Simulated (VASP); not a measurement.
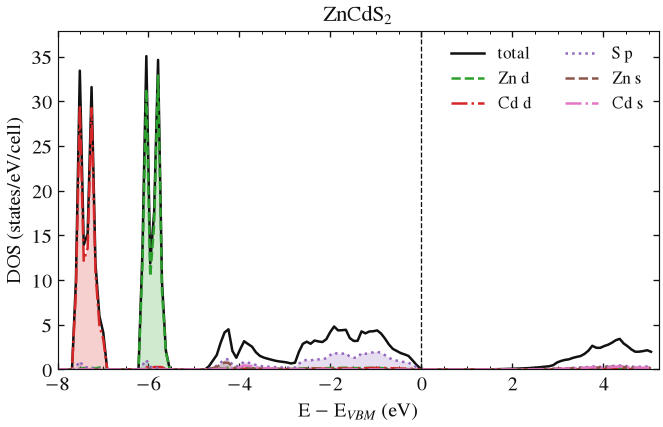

Density of states. Energies are counted from the top of the valence band. The partial curves are projected inside the PAW spheres; the rest of the total lies in parts that aren't drawn and between the spheres.

The material is ZnCdS2, space group R3m, 4 atoms in the primitive cell; a = 4.014 Å, c = 19.868 Å (hexagonal axes).

VASP 6.6.1; PBE, VASP PAW PBE potentials, release 64 (Zn, Cd, S), no spin polarisation, no spin-orbit coupling, 8×8×8 k mesh in the self-consistent step, 520 eV cutoff, Gaussian smearing of 0.03 eV.

> Metal or insulator, going by the density of states?

There is a gap; over the k points computed it is 1.26 eV.

> Which states form the top of the valence band?

By projected weight, the top eV of the valence band is S p (76 %).

The density of states was taken on a 12×12×12 mesh with the tetrahedron method. LDA, GGA and most meta-GGA functionals understate gaps. The cell was built by a generator and needn't be a form met in nature.

Time and hardware: the VASP run behind this (4 atoms in its input) took 1.8 min (wall time) on 8 MPI ranks of AMD EPYC 9R45 (Zen 5). Launch command: `mpirun -np 8 vasp_std > vasp.out`. The host was shared with other jobs, which can slow a run.
